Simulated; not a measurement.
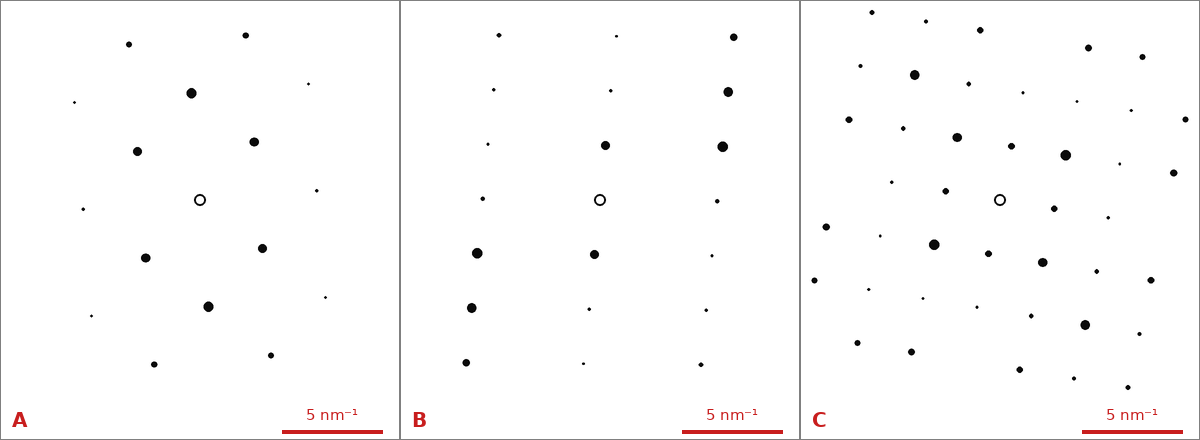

Kinematic zone-axis patterns, calculated for 200 keV electrons with B = 0.5 Å².

All three come from ZrGeSe, space group I4/mmm (No. 139), a = 3.737 Å, c = 16.640 Å. Structure: the end point of a relaxation with the program, DFT, PAW plane waves, r2scan, spin-orbit; the starting structure was generated, so it need not be a known form of this composition.

### Assign the zone axes [111], [201], [211] to A, B and C.

A is [201]: centred rectangular net of -1 1 2 at d = 2.52 Å and -1 -1 2 at d = 2.52 Å, at 84.7°. B is [211]: oblique net of 0 -1 1 at d = 3.65 Å and -2 0 4 at d = 1.70 Å, at 84.8°. C is [111]: centred rectangular net of -1 0 1 at d = 3.65 Å and 0 -1 1 at d = 3.65 Å, at 87.2°.

Time and hardware: the run behind this (6 atoms in its input) needed 10 min (wall time) on 2 threads of Arm Neoverse V1. The host was shared, and the program was a development build.
